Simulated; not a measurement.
Given this structure, the input geometry of an electronic-structure calculation (not necessarily at equilibrium); the starting structure was generated, so it need not be a known form of this composition, written in its standard cell:

```
Pa As
1.0
     5.78252    0.00000    0.00000
     0.00000    5.78252    0.00000
     0.00000    0.00000    5.78252
Pa As
4 4
Direct
  0.50000 0.00000 0.00000
  0.50000 0.50000 0.50000
  0.00000 0.00000 0.50000
  0.00000 0.50000 0.00000
  0.00000 0.00000 0.00000
  0.00000 0.50000 0.50000
  0.50000 0.00000 0.50000
  0.50000 0.50000 0.00000
```

### Predict the [001] zone-axis pattern (200 kV, kinematic, B = 0.5 Å²).

The spots form a square net with both shortest vectors at d = 2.89 Å, 90.0° apart. They are 2 0 0 and 0 2 0. The pattern has symmetry 4mm. The lattice centring (F) removes all reflections that break h + k = 2n, h + l = 2n.

Strongest reflections with d > 0.89 Å, one of each family (|F|² from tabulated Gaussian fits of the electron scattering factors, times a small damping for the curvature of the Ewald sphere):

| hkl | d (Å) | I (strongest = 100) |
| --- | --- | --- |
| 2 0 0 | 2.891 | 100 |
| 2 2 0 | 2.044 | 54 |
| 4 0 0 | 1.446 | 25 |
| 4 2 0 | 1.293 | 19 |
| 4 4 0 | 1.022 | 10 |
| 6 0 0 | 0.964 | 8 |

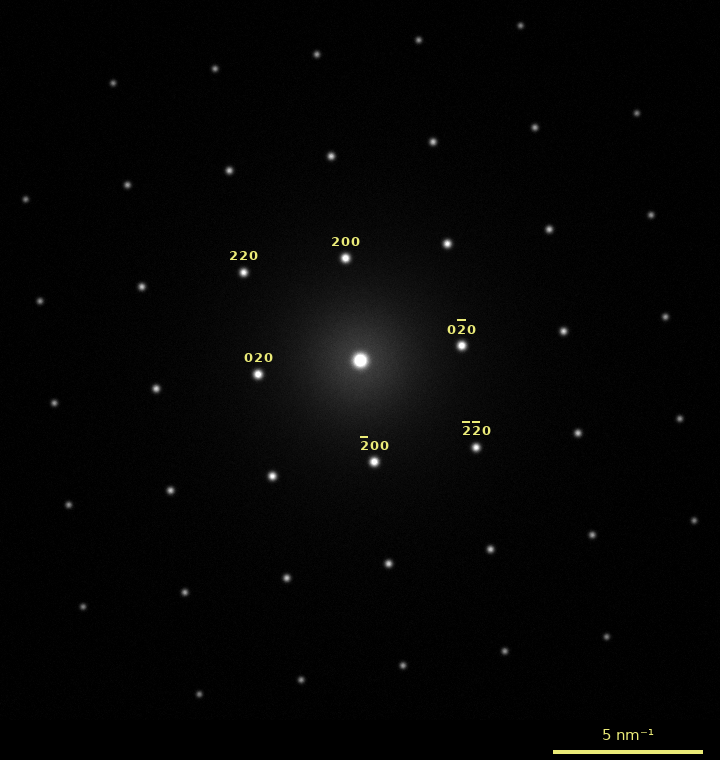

Calculated pattern, seen from the source side with [001] pointing towards the source.

The run behind this (2 atoms in its input, 2 SCF iterations) took 67 s of wall time on 2 threads (processor not recorded). The program was a development build.
